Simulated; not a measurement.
## Electronic structure of PrSb in real space

The calculation's input:

```
crystal:
  lattice:
    - [0.0, 3.0832797411, 3.0832797411]
    - [3.0832797411, 0.0, 3.0832797411]
    - [3.0832797411, 3.0832797411, 0.0]
  atoms:
    - { symbol: Pr, position: [0.5, 0.5, 0.5] }
    - { symbol: Sb, position: [0.0, 0.0, 0.0] }
basis:
  ecutwfc: 660
kpoints:
  mp_grid: { grid: [12, 12, 12] }
hamiltonian:
  xc: pbe
  pseudopotentials:
    kind: paw
    paw: { Pr: "pseudopotentials/pbe/nc/lanthanide_3plus/Pr.nc.paw" }
scf:
  occupations: { method: gaussian, width: 0.1 }
output:
  forces: true
  stress: true
  eigenvalues: true
  write_density: true
  write_potential: true
  elf: true
  volumetric_format: npy
```

Command:

```sh
dft run input.yaml --threads 1 --pin off --max-ram 2816MiB --backend cpu --events-out ev --progress --plain --runs-dir out
```

Below, planes, directions and counts refer to the conventional cell (a = 6.17 Å, b = 6.17 Å, c = 6.17 Å, α = 90.00°, β = 90.00°, γ = 90.00°).

Space group Fm-3m; a generated structure, not necessarily the stable one; changed on purpose from its base cell (volume × 0.88); computed pressure about 9 GPa in this cell; computed without spin polarisation; no Hubbard U on the f states and no spin–orbit coupling.

The calculation used an electronic-structure code, DFT PBE, scalar-relativistic, plane waves, PAW; 4f electrons in the core of a trivalent norm-conserving potential.

The density is the valence pseudo-density of a pseudopotential calculation; it isn't the true density close to the nuclei.

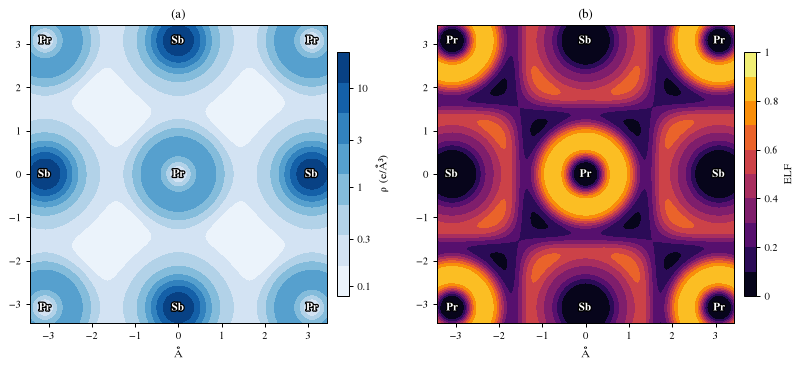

Figure 1. (a) valence pseudo-density; (b) electron localisation function on the (100) plane of the conventional cell.

Q: Read the bonding off the picture.

A: The section cuts through Pr and Sb sites.
Pr–Sb (3.08 Å): ρ at the midpoint is about 0.24 e/Å³; the ELF peaks at about 0.55 in the valence shell of Sb, 1.3 Å from its nucleus, and drops to about 0.20 between the two atoms: no shared electron pair shows on this line.
Between the atoms the lowest density in this plane is 0.08 e/Å³.
The features right at Pr lie inside the core regions, where the map follows smoothed inner orbitals and isn't to be read closely.

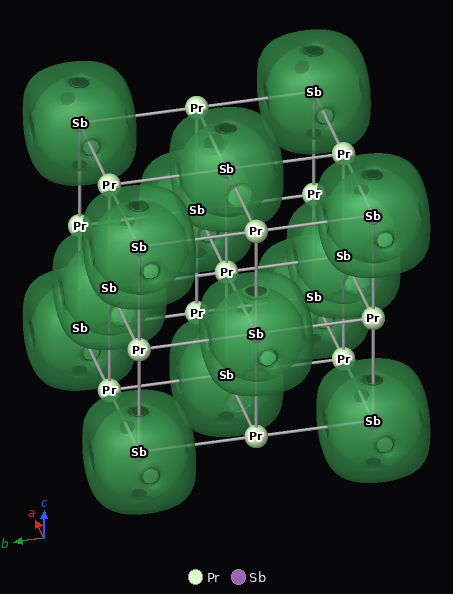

Figure 2. Isosurface of the electron localisation function at 0.55 (green), seen at an oblique angle. Only the valence region is drawn (cores and ρ < 0.01 e/Å³ removed). Sticks mark near contacts.

Q: Identify the bonds, lone pairs and shells in this picture.

A: The surface consists of four regions wrapped around Sb (the valence shell of each), counted in one cell of 8 atoms. Any copies at cell faces, edges or corners count once.

Q: Does the calculation give a band gap?

A: It is metallic or semimetallic at this level of theory: no gap opens.

Cost: the PBE single point behind this (2 atoms in its input) took 9.7 s (wall time) on one thread of Arm Neoverse V2, with a peak memory of 0.4 GiB. The host was shared with other jobs. The program was a development build.
